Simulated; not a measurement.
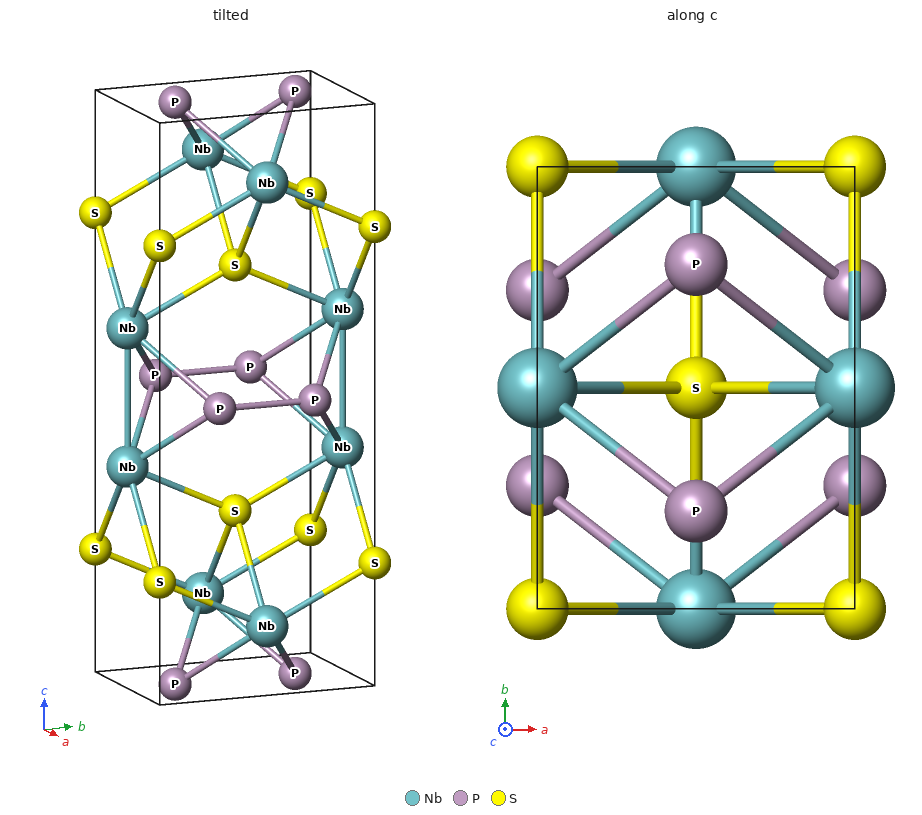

The figure gives a ball-and-stick picture of the atoms, viewed slightly off an axis and along the c axis. Thin lines show the conventional unit cell, with boundary atoms drawn in all their periodic places. Cell: a = 3.34 Å, b = 4.65 Å, c = 11.90 Å, α = 90.00°, β = 90.00°, γ = 90.00°.

The picture shows a generated cell, made by putting these elements into a known structure type (the compound may or may not exist in this form); the geometry isn't optimised. An electronic-structure calculation with the program was run on it.

Characterise what is shown.

Answer. Chemical formula NbPS. The atoms follow space group Immm (No. 71); the Bravais lattice is body-centred orthorhombic. There are 12 atoms in the cell: 4 Nb, 4 P, 4 S. About every Nb there are four S, four P and one Nb (about 2.6 Å to S, 2.5 Å to P, 2.8 Å to Nb). Every P atom has four Nb and one P (about 2.5 Å to Nb, 2.1 Å to P) as neighbours. S is coordinated by four Nb at about 2.6 Å. Some metal-metal contacts may not be counted. The bonds build a three-dimensional framework.

The numbers come from DFT, PAW plane waves, PBE+U, spin-orbit, using plane waves up to 420 eV, k-points about 0.33 Å⁻¹ apart, Fermi-Dirac smearing of 0.1 eV, U_eff = 3.87 eV on Nb d, no moments seeded, so the run stays non-magnetic, spinor wavefunctions.

Metal or not?

Answer. No gap: in this calculation bands cross the Fermi level.

How charged are the atoms, by the Bader scheme?

Answer. Nb +1.56 e; P -0.67 e; S -0.89 e.

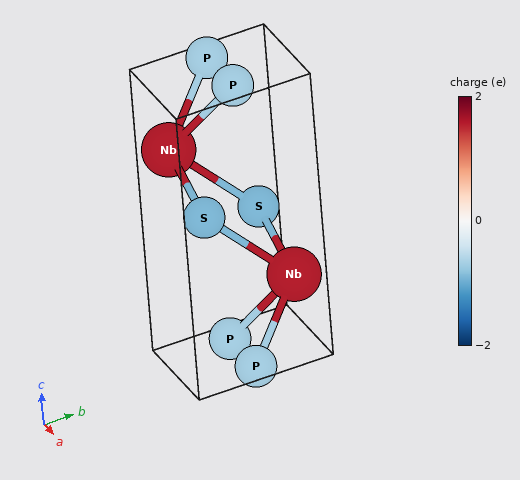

The atoms coloured by those charges. The run's cell of 6 atoms is drawn, so axes and origin can differ from the first picture.

Is this the optimised geometry for these settings?

Answer. No. The largest force is 1.54 eV/Å, on P. The pressure is 12.1 GPa, so the cell would expand.

Timing: the run behind this (6 atoms in its input) took 3.8 min of wall time on 2 threads (processor not recorded). The program was a development build.
